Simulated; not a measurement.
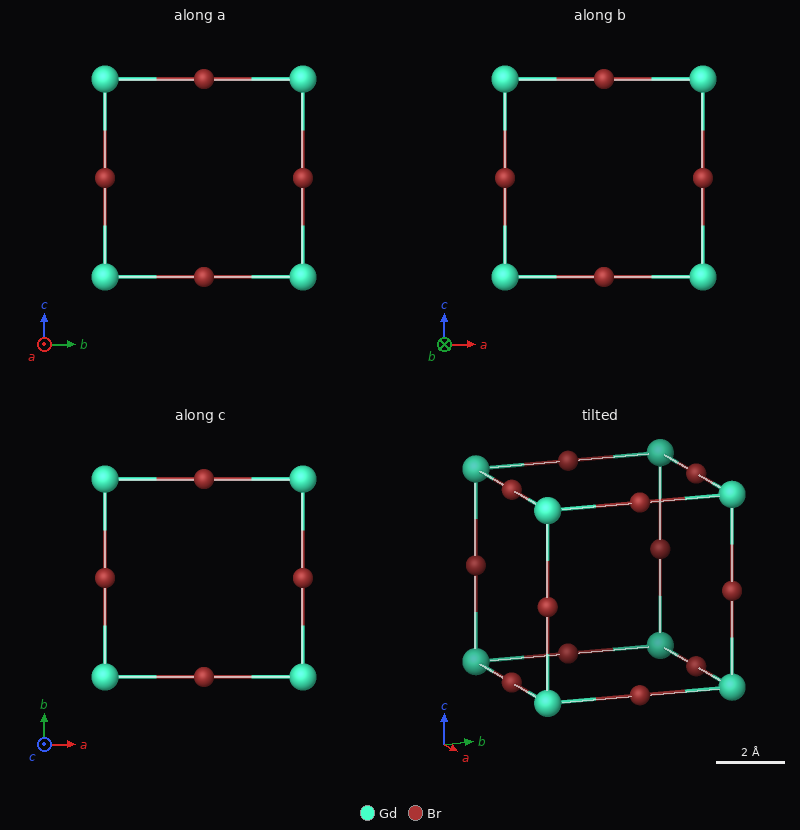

An orthographic ball-and-stick view of the structure, along the a axis, along the b axis, along the c axis and slightly off an axis. The wireframe shows the conventional unit cell.

Lattice parameters: a = 5.836 Å, b = 5.836 Å, c = 5.836 Å, α = 90.00°, β = 90.00°, γ = 90.00°. Put a along x and b in the xy plane.

### Put the structure into a POSCAR file.

```
Gd Br
1.0
     5.836    0.000    0.000
     0.000    5.836    0.000
     0.000    0.000    5.836
Gd Br
1 3
Direct
  0.0000 0.0000 0.0000
  0.5000 0.0000 0.0000
  0.0000 0.0000 0.5000
  0.0000 0.5000 0.0000
```

Source of the structure: a structure type filled with these elements by a generator (whether the compound takes this form wasn't checked). The cell was then strained or its atoms displaced on purpose. It was the input of a calculation with the program.

Run time: the PBE single point behind this (4 atoms in its input) took 8.2 s on 2 threads of Arm Neoverse V2, with a peak memory of 0.52 GiB. The host was shared with other jobs. The program was a development build.
